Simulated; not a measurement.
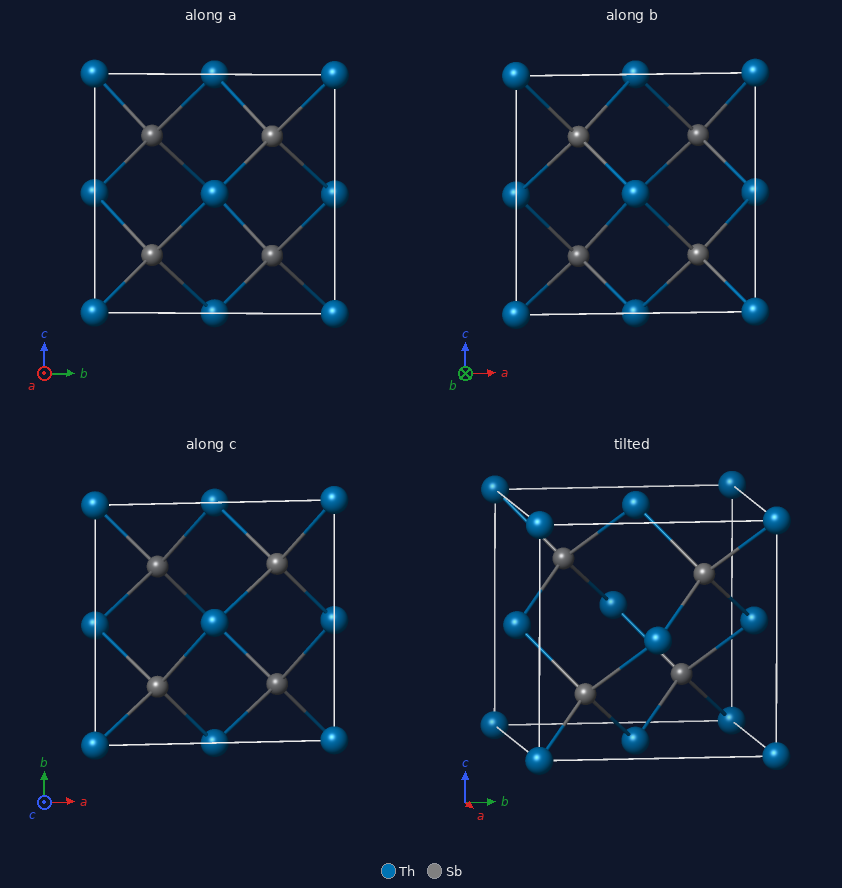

An orthographic ball-and-stick view of the structure, along the a axis, along the b axis, along the c axis and slightly off an axis. Thin lines show the drawn cell (a repeat of the simulation cell), with boundary atoms drawn in all their periodic places.

Lattice parameters: a = 7.085 Å, b = 7.118 Å, c = 7.076 Å, α = 90.31°, β = 89.23°, γ = 88.72°. Put a along x and b in the xy plane.

Put the structure into a POSCAR file, with free fractional coordinates to two decimals.

Answer.
```
Th Sb
1.0
     7.085    0.000    0.000
     0.159    7.116    0.000
     0.095   -0.040    7.075
Th Sb
4 4
Direct
  0.00 0.00 0.00
  0.50 0.50 0.00
  0.00 0.50 0.50
  0.50 0.00 0.50
  0.26 0.74 0.24
  0.76 0.24 0.24
  0.26 0.24 0.74
  0.76 0.74 0.74
```

The cell started as a structure type filled with these elements by a generator (whether the compound takes this form wasn't checked). The cell was then strained or its atoms displaced on purpose. A calculation with the program used it as input.

At this level of theory the cell isn't at rest (force components up to 0.8 eV/Å), so its distances can differ from those at equilibrium, the more so the softer the solid.

Timing: a run of the r2SCAN single point behind this (2 atoms in its input) took 43 s of wall time on 2 threads of Arm Neoverse V2, with a peak memory of 0.89 GiB. Launch command: `dft run input.yaml --threads 2 --pin off --max-ram 3072MiB --backend cpu --events-out ev --progress --plain --runs-dir out`. The host was shared, and the program was a development build.
